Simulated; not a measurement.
**Run report: SiC, geometry relaxation**

System: SiC (2 atoms in the cell).
Method: DFT r2SCAN, scalar-relativistic, plane waves, PAW, no spin polarisation.

The structure was built on a prototype by a generator; it need not be a known phase. Figures and captions count atoms from 1; the log counts them from 0 in places.

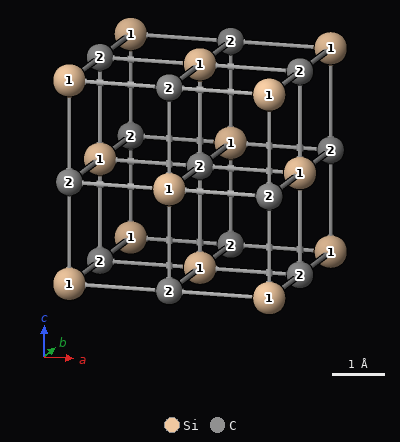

Fig. 1: The structure as given in the input (ball-and-stick view of the cell 4 times as large as that of the calculation, set on its symmetry axes, seen slightly off an axis; atoms are numbered from 1 in the order of the input).

Results in brief:

- outcome: converged
- space group (tolerance 0.01 Å): Fm-3m (225)
- electrons treated: 8
- free energy: −889.6860 eV
- Fermi energy: 14.422 eV
- gap on the k-point mesh: none (metallic)
- pressure: 0.00 GPa
- final volume: 16.32 Å³
- largest force (length of the vector) at the end: under 0.001 eV/Å
- final cell: a = 2.847 Å, b = 2.847 Å, c = 2.847 Å, α = 60.00°, β = 60.00°, γ = 60.00°
- hardware: 1 thread of Intel Xeon (Granite Rapids), 192 GiB of memory available, shared host
- wall time: 13 s
- peak memory: 0.46 GiB

The input:
```yaml
crystal:
  lattice:
    - [0.0, 2.0126573136, 2.0126573136]
    - [2.0126573136, 0.0, 2.0126573136]
    - [2.0126573136, 2.0126573136, 0.0]
  atoms:
    - { symbol: Si, position: [0.0, 0.0, 0.0] }
    - { symbol: C, position: [0.5, 0.5, 0.5] }
basis:
  ecutwfc: 500
kpoints:
  mp_grid: { grid: [18, 18, 18] }
hamiltonian:
  xc: r2scan
scf:
  occupations: { method: gaussian, width: 0.1 }
output:
  forces: true
  stress: true
  eigenvalues: true
  write_density: true
  write_potential: true
  elf: true
  volumetric_format: npy
relax:
  adjacent_minimum: "off"
  f_tol: 0.005
  max_steps: 80
  cell: { stress_tol: 0.05 }
```

Run as:
```bash
dft run input.yaml --threads 1 --pin off --max-ram 2560MiB --backend cpu --events-out ev --progress --plain --runs-dir out
```

Output:
```
Engine: dft, x86_64-unknown-linux-gnu
Pseudopotentials: kind: paw
Pseudopotential: Si, paw, valence charge 4, recommended cutoff 500 eV (meta_gga), Si.paw
Pseudopotential: C, paw, valence charge 4, recommended cutoff 500 eV (meta_gga), C.paw
Functional definition: r2SCAN
  parameter k0 = 0.174
  parameter k1 = 0.065
  parameter a1 = 4.9479
  exchange = r2scan_x(k0 = k0, k1 = k1, a1 = a1)
  correlation = r2scan_c
Crystal: 2 atoms, lattice volume = 16.306 Å³
Basis set: ecut = 500 eV, 411 PW (Γ), exchange–correlation on 96×96×96 points (64 copies of the dense FFT grid, shifted against one another)
Bands: 8, of which v1, the nominal top of the filled ones, is band 4 counted from 1 (3 counted from 0)
Symmetry: 48 space group operations
Space group: Fm-3m (ITA 225), of the structure as read, at distance tolerance 2.5e-5 Å
k-points: 195 of 5832
Non-local potential: Si, projectors of the file, l = 0: 2, l = 1: 2, l = 2: 2
Non-local potential: C, projectors of the file, l = 0: 2, l = 1: 2, l = 2: 1
PAW form: soft (Blöchl's): semilocal exchange-correlation on the pseudo side does not see the compensation charge
PAW frozen core: Si, regenerated for the run's functional (the file was generated under x = pbe(κ = 0.804, μ = 0.2195149727645171), c = pbe(β = 0.06672455060314922))
PAW frozen core: C, regenerated for the run's functional (the file was generated under x = pbe(κ = 0.804, μ = 0.2195149727645171), c = pbe(β = 0.06672455060314922))
PAW one-centre angular grid: Si, 302 points (default); XC on 160 Gauss nodes
PAW one-centre angular grid: C, 302 points (default); XC on 239 of its mesh's 2573 points in the sphere
Initial density: superposition of atomic densities (neutral atoms: chi_scale 0, normalization atom), corrected by the library's trained network
Initial wavefunctions: pseudopotential atomic-orbital guess
Functional: x = r2scan, c = r2scan; τ floored in thin density (d = 2e-4 eV/Å³)
SCF iter   1: F=—  HF=-889.600156 eV  |F-HF|=—  |Δ(HF+E_count)|=         —  Δρ=1.52e-2  dr2=4.45e-2  dr2_τ=2.29e-1  ethr=1.77e-3  ⟨swp⟩=5.4  Hψ=12404  notcnv=0
preconditioner: auto → none  [metal: Δε(μ)=0.032 eV  Ē_g=16.313 eV  σ=0.100 eV  W_gap=0.18  n_scr=0 (ndim 8)  ℏωp=26.0 eV  f_vac=0.000  D(μ)=0.17/eV (n_scr^D=0)]
SCF iter   2: F=—  HF=-889.684939 eV  |F-HF|=—  |Δ(HF+E_count)|=   8.48e-2  Δρ=6.03e-3  dr2=2.80e-3  dr2_τ=7.62e-4  ethr=5.56e-4  ⟨swp⟩=2.0  Hψ=4632  notcnv=0
SCF iter   3: F=—  HF=-889.685851 eV  |F-HF|=—  |Δ(HF+E_count)|=   9.13e-4  Δρ=2.51e-3  dr2=4.54e-4  dr2_τ=2.66e-5  ethr=3.50e-5  ⟨swp⟩=2.0  Hψ=2211  notcnv=0
SCF iter   4: F=—  HF=-889.686023 eV  |F-HF|=—  |Δ(HF+E_count)|=   1.72e-4  Δρ=2.28e-4  dr2=6.70e-6  dr2_τ=4.84e-7  ethr=5.67e-6  ⟨swp⟩=2.1  Hψ=2358  notcnv=0
SCF iter   5: F=—  HF=-889.686024 eV  |F-HF|=—  |Δ(HF+E_count)|=   7.69e-7  Δρ=6.74e-5  dr2=8.04e-7  dr2_τ=3.39e-8  ethr=8.38e-8  ⟨swp⟩=2.2  Hψ=2218  notcnv=0
SCF iter   6: F=-889.686024 eV  HF=-889.686024 eV  |F-HF|=1.61e-8  |Δ(HF+E_count)|=   2.23e-8  Δρ=1.48e-5  dr2=3.47e-8  dr2_τ=5.97e-10  ethr=1.25e-9  ⟨swp⟩=9.2  Hψ=11036  notcnv=0
SCF 1 converged in 6 iterations: F = -889.686024 eV  dr2 = 3.47e-8
  greatest PAW one-centre occupation: 0.660 electrons in one spin orbital (limit 2), on the C atom at site 1 (counted from 0), in its partial waves of l = 0
relax step   1: F+E_penalty+E_count = -889.68602368 eV  Δ(F+E_penalty+E_count) = +0.000e0 eV  max|allowed force component| = 1.693e-30 eV/Å  Δτ_max = 0.0000 Å  P = +0.210 GPa  Ω = 16.306 Å³  (6 SCF iters, dr2 threshold 1.00e-7 eV, accepted)
Crystal: 2 atoms, lattice volume = 16.311 Å³
Initial density: handed on by an earlier stage of this run
Initial wavefunctions: those handed on with the density
iter 1 solved again at ethr=1.28e-8 eV; its pass at ethr=3.10e-3 eV (dr2=1.02e-6 eV) is discarded
SCF iter   1: F=—  HF=-889.686029 eV  |F-HF|=—  |Δ(HF+E_count)|=         —  Δρ=7.40e-5  dr2=1.01e-6  dr2_τ=5.32e-7  ethr=1.28e-8  ⟨swp⟩=1.0  Hψ=12137  notcnv=0
preconditioner: auto → none  [metal: Δε(μ)=0.054 eV  Ē_g=16.271 eV  σ=0.100 eV  W_gap=0.28  n_scr=0 (ndim 8)  ℏωp=26.0 eV  f_vac=0.000  D(μ)=0.22/eV (n_scr^D=0)]
SCF iter   2: F=-889.686029 eV  HF=-889.686029 eV  |F-HF|=1.11e-8  |Δ(HF+E_count)|=   2.20e-7  Δρ=1.20e-5  dr2=1.11e-8  dr2_τ=2.11e-8  ethr=1.38e-9  ⟨swp⟩=5.9  Hψ=8205  notcnv=0
SCF 2 converged in 2 iterations: F = -889.686029 eV  dr2 = 1.11e-8
relax step   2: F+E_penalty+E_count = -889.68602910 eV  Δ(F+E_penalty+E_count) = -5.423e-6 eV  max|allowed force component| = 7.100e-30 eV/Å  Δτ_max = 0.0000 Å  P = +0.118 GPa  Ω = 16.311 Å³  energy of the carried Pulay correction = -5.544e-7 eV  (2 SCF iters, dr2 threshold 1.11e-7 eV, accepted)
Crystal: 2 atoms, lattice volume = 16.319 Å³
iter 1 solved again at ethr=3.01e-8 eV; its pass at ethr=3.10e-3 eV (dr2=2.41e-6 eV) is discarded
SCF iter   1: F=—  HF=-889.686031 eV  |F-HF|=—  |Δ(HF+E_count)|=         —  Δρ=1.13e-4  dr2=2.38e-6  dr2_τ=7.44e-7  ethr=3.01e-8  ⟨swp⟩=1.0  Hψ=12131  notcnv=0
preconditioner: auto → none  [metal: Δε(μ)=0.054 eV  Ē_g=16.265 eV  σ=0.100 eV  W_gap=0.28  n_scr=0 (ndim 8)  ℏωp=26.0 eV  f_vac=0.000  D(μ)=0.22/eV (n_scr^D=0)]
SCF iter   2: F=—  HF=-889.686031 eV  |F-HF|=—  |Δ(HF+E_count)|=   5.03e-7  Δρ=2.36e-5  dr2=4.38e-8  dr2_τ=5.04e-8  ethr=2.97e-8  ⟨swp⟩=2.3  Hψ=2252  notcnv=0
SCF iter   3: F=-889.686031 eV  HF=-889.686031 eV  |F-HF|=1.04e-8  |Δ(HF+E_count)|=   4.65e-8  Δρ=1.21e-5  dr2=1.25e-8  dr2_τ=4.76e-10  ethr=4.34e-10  ⟨swp⟩=7.1  Hψ=7080  notcnv=0
SCF 3 converged in 3 iterations: F = -889.686031 eV  dr2 = 1.25e-8
relax step   3: F+E_penalty+E_count = -889.68603116 eV  Δ(F+E_penalty+E_count) = -2.057e-6 eV  max|allowed force component| = 1.339e-30 eV/Å  Δτ_max = 0.0000 Å  P = +0.001 GPa  Ω = 16.319 Å³  energy of the carried Pulay correction = -1.259e-6 eV  (3 SCF iters, dr2 threshold 3.47e-8 eV, accepted)
Initial wavefunctions: pseudopotential atomic-orbital guess (no wavefunctions were taken with the density)
iter 1 solved again at ethr=1.42e-8 eV; its pass at ethr=3.10e-3 eV (dr2=1.14e-6 eV) is discarded
SCF iter   1: F=—  HF=-889.686033 eV  |F-HF|=—  |Δ(HF+E_count)|=         —  Δρ=1.21e-5  dr2=1.26e-8  dr2_τ=5.11e-10  ethr=1.42e-8  ⟨swp⟩=3.3  Hψ=17040  notcnv=0
SCF iter   2: F=—  HF=-889.686033 eV  |F-HF|=—  |Δ(HF+E_count)|=   3.17e-8  Δρ=6.60e-6  dr2=3.35e-9  dr2_τ=1.37e-10  ethr=1.57e-10  ⟨swp⟩=2.3  Hψ=2321  notcnv=0
SCF iter   3: F=—  HF=-889.686033 eV  |F-HF|=—  |Δ(HF+E_count)|=   4.14e-9  Δρ=1.31e-6  dr2=3.02e-10  dr2_τ=3.69e-11  ethr=4.19e-11  ⟨swp⟩=2.4  Hψ=2284  notcnv=0
SCF iter   4: F=-889.686033 eV  HF=-889.686033 eV  |F-HF|=4.21e-12  |Δ(HF+E_count)|=  6.59e-11  Δρ=1.78e-7  dr2=1.98e-12  dr2_τ=1.05e-13  ethr=1.00e-12  ⟨swp⟩=4.0  Hψ=6780  notcnv=0
SCF 4 converged in 4 iterations: F = -889.686033 eV  dr2 = 1.98e-12
relax step   4: F+E_penalty+E_count = -889.68603257 eV  Δ(F+E_penalty+E_count) = -1.411e-6 eV  max|allowed force component| = 1.183e-30 eV/Å  Δτ_max = 0.0000 Å  P = +0.001 GPa  Ω = 16.319 Å³  stress off target by 1.34e-3 GPa  SCF on the basis re-selected at this cell (its energy is not comparable with the rows above)  (4 SCF iters)
```

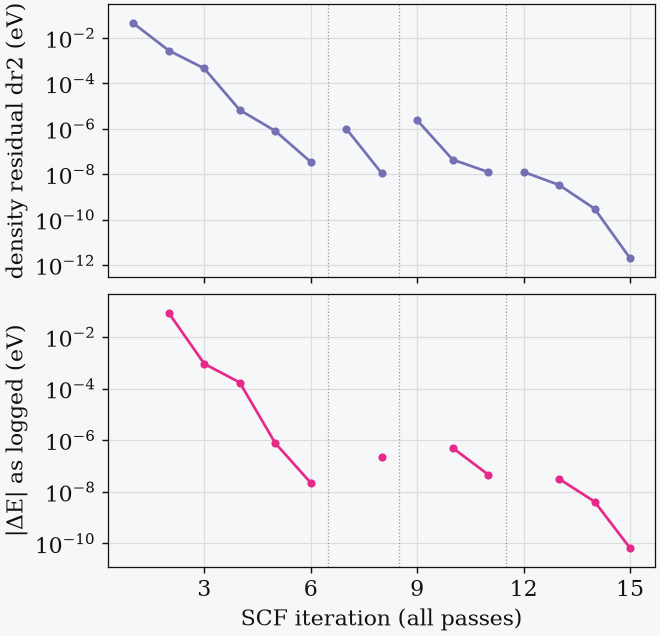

Fig. 2: Convergence of the self-consistent field: density residual dr2 and size of the energy change against the SCF iteration. The dotted lines part the SCF passes of the relaxation: geometry steps, rejected trials and re-solves on a re-selected basis. The passes take 6, 2, 3 and 4 iterations.

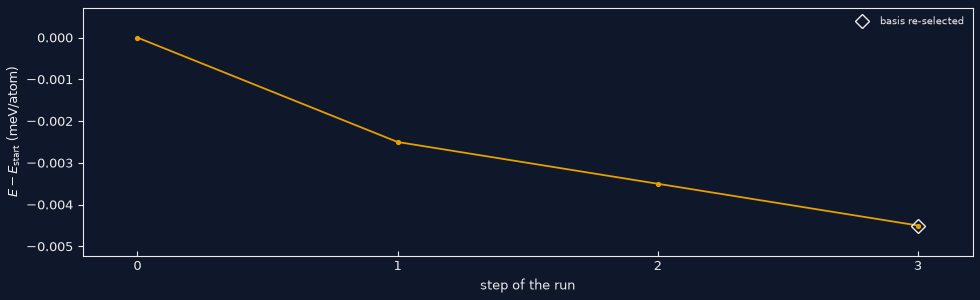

Fig. 3: Progress of the relaxation, step by step (the first geometry is step 0 here and step 1 in the log). The atoms keep their places relative to the cell (all moves are under 0.005 Å). The volume changes by +0.1 %, with a = b = c 4.025 → 4.026 Å (0.0 %). The space group stays Fm-3m (No. 225). The energy falls by next to nothing (0.0 meV per atom) in 2 geometry steps. All forces vanish by symmetry, so only the cell relaxes. The pressure goes from 0.21 to 0.00 GPa. A last SCF at the same geometry on a re-selected plane-wave basis shifts the energy by next to nothing (0.0 meV per atom).

```
basis re-selected at this cell: Δ(F+E_penalty+E_count) = -1.411e-6 eV, ΔP = +0.001 GPa vs the last step (what re-selecting the basis moved, of the pressure what is left beyond the Pulay correction that the steps carried, after the strain that the cell walked since its last selection, with what the two solves' SCF thresholds leave and, on support functions, any second-order correction that the steps lacked; it is no measure of the basis error at this ecutwfc). This SCF's stress stands 1.34e-3 GPa from its target on what of the cell is left free (relax.cell.stress_tol is 5.00e-2 GPa) and its largest allowed force component is 1.18e-30 eV/Å (relax.f_tol is 5.00e-3 eV/Å): within both
SCF converged after 4 iterations
Free energy (F): -889.686033 eV
Harris-Foulkes:  -889.686033 eV  (|F-HF|=4.21e-12)
Internal energy: -889.684922 eV  (E = F + TS)
E sigma→0 (E₀):  -889.685477 eV
Entropy (-TS):   -0.001110 eV (-0.555 meV/atom)
Fermi energy:    14.422158 eV
--- Per-component energies (eV) ---
  E_band       = 53.598212
  E_kinetic    = 141.010219
  E_local      = -51.233072  (includes V_loc(G=0)·N_el)
  E_nonlocal   = 48.037104
  E_hartree    = 19.902130
  E_xc         = -102.544925
  E_vxc        = -120.886271  (∫ρ·V_xc dr)
  E_paw        = -620.049278  (= ΣΔE_a)
  E_vpaw       = -9.001939  (= ΣTr[D̂ρ^β])
  E_aug_tail   = 0.000008  (compensation charges beyond the density's cutoff)
  E_vtau       = 5.867895  (kinetic-family band-sum trace: ∫τ·v_τ [+ j·A + Jᵃ·Aᵃ] dr)
  E_ewald      = -324.705902
  E_core_change = -0.101207  (= ΣΔE_core)
  E_smearing   = -0.001110  (= −TS)
  E_closure    = -0.000000  (closes the sum)
  Σ components = -889.686033   (vs F -889.686033, Δ=0.00e0)
--- Forces (eV/Å), atoms counted from 1 ---
  atom   1  Si    -0.00000000     0.00000000    -0.00000000
  atom   2  C      0.00000000    -0.00000000    -0.00000000
  max |Σ_I F_I| component: 2.10e-30 eV/Å
--- Stress (GPa, compression-positive) ---
        0.001343       0.000000       0.000000
        0.000000       0.001343       0.000000
        0.000000      -0.000000       0.001343
  P = ⅓ Tr σ = 0.0013 GPa (0.013 kbar)
--- Band table (eV; the first three rows and the last of 195) ---
  k-point 0: bands = ["-5.2156", "14.4228", "14.4228", "14.4228", "22.8427", "23.7965", "23.7965", "23.7965"]
  k-point 1: bands = ["-5.1362", "13.9654", "14.3686", "14.3686", "22.9707", "23.7618", "23.9442", "23.9442"]
  k-point 2: bands = ["-4.8984", "12.7860", "14.2219", "14.2219", "22.7717", "24.2166", "24.2166", "24.2409"]
  k-point 194: bands = ["2.6411", "5.6254", "6.4823", "7.0742", "19.2930", "23.4038", "23.7972", "26.2351"]
--- Relaxed structure (3 steps of the walk, 3 accepted, 1 SCFs on fresh bases) ---
  F+E_penalty+E_count = -889.68603257 eV   max|allowed force component| = 1.183e-30 eV/Å   (the final SCF, on the basis selected at the relaxed cell)
  cell:  # Å, volume = 16.3188 Å³
    - [5.381986709745966e-34, 2.0131979175924495, 2.0131979175924495]
    - [2.0131979175924495, 2.6750703172701844e-34, 2.0131979175924495]
    - [2.0131979175924495, 2.0131979175924495, 2.1973791891862226e-34]
  atoms:
    - { symbol: Si, position: [7.008611009907288e-38, -3.114938225953091e-38, -6.229876453832637e-38] }
    - { symbol: C, position: [0.5, 0.5, 0.5] }
```

Trajectory as extended XYZ (Å, eV, eV/Å), 4 frames, from step=1 to step=4:
```
2
Lattice="0.0000 2.0127 2.0127 2.0127 0.0000 2.0127 2.0127 2.0127 0.0000" Properties=species:S:1:pos:R:3:forces:R:3 step=1 energy=-889.68602 pressure_GPa=0.21
Si    0.0000    0.0000    0.0000    0.0000   0.0000   0.0000
C     2.0127    2.0127    2.0127    0.0000   0.0000   0.0000
2
Lattice="0.0000 2.0129 2.0129 2.0129 0.0000 2.0129 2.0129 2.0129 0.0000" Properties=species:S:1:pos:R:3:forces:R:3 step=2 energy=-889.68603 pressure_GPa=0.12
Si    0.0000    0.0000    0.0000    0.0000   0.0000   0.0000
C     2.0129    2.0129    2.0129    0.0000   0.0000   0.0000
2
Lattice="0.0000 2.0132 2.0132 2.0132 0.0000 2.0132 2.0132 2.0132 0.0000" Properties=species:S:1:pos:R:3:forces:R:3 step=3 energy=-889.68603 pressure_GPa=0.00
Si    0.0000    0.0000    0.0000    0.0000   0.0000   0.0000
C     2.0132    2.0132    2.0132    0.0000   0.0000   0.0000
2
Lattice="0.0000 2.0132 2.0132 2.0132 0.0000 2.0132 2.0132 2.0132 0.0000" Properties=species:S:1:pos:R:3:forces:R:3 step=4 energy=-889.68603 pressure_GPa=0.00
Si    0.0000    0.0000    0.0000    0.0000   0.0000   0.0000
C     2.0132    2.0132    2.0132    0.0000   0.0000   0.0000
```

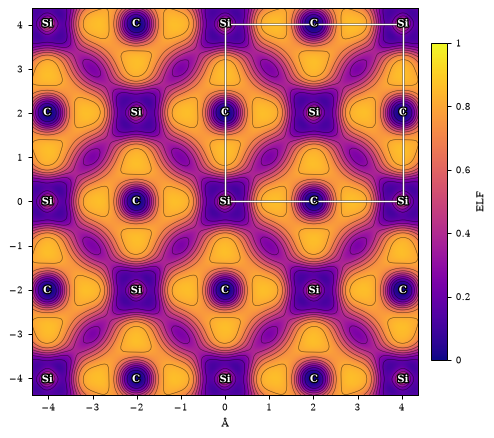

Fig. 4: Electron localisation function on the (001) plane of the conventional cell. The section cuts through Si and C sites. The fields are those of the smooth PAW valence density.

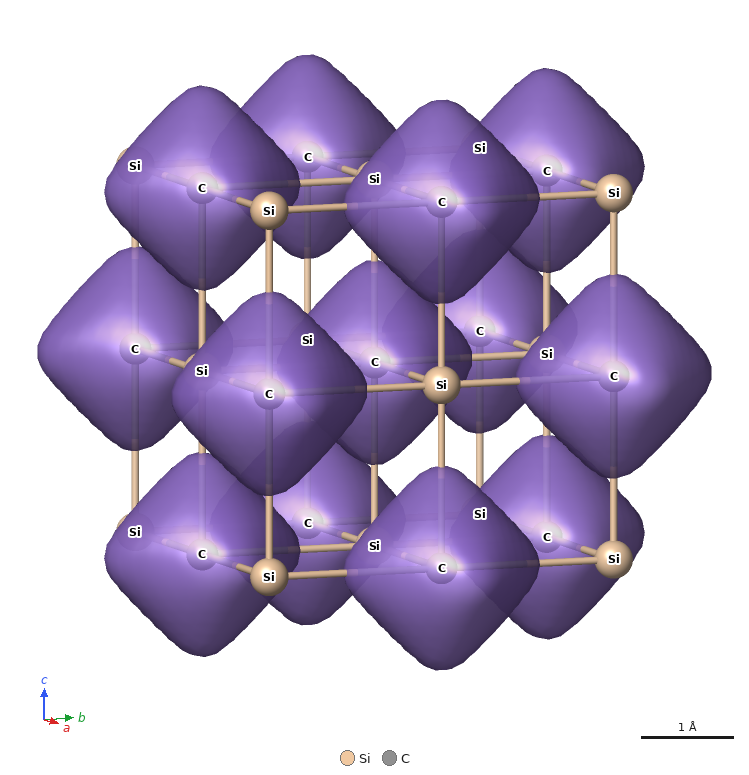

Fig. 5: Isosurface of the valence electron density at 0.6 e/Å³ (purple), seen slightly off an axis. Sticks mark near contacts. The outline is the cell set on symmetry axes. At this value the density breaks into separate islands; it holds about 45 % of the electrons treated as valence. It is pinched off along the Si–C (2.01 Å) contacts. On the grid the lowest density along these lines, outside the cores, is 0.52 e/Å³ (Si–C, 2.01 Å).

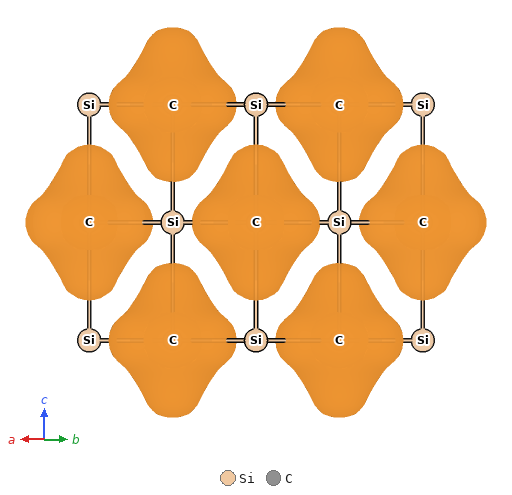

Fig. 6: Isosurface of the electron localisation function at 0.65 (orange), seen along [110]. Only the valence region is drawn (cores and ρ < 0.01 e/Å³ removed). Sticks mark near contacts. The outline is the cell set on symmetry axes. Along the contacts the grid gives the following. Si–C (2.01 Å): the ELF peaks at about 0.85 between the atoms (a covalent bond).
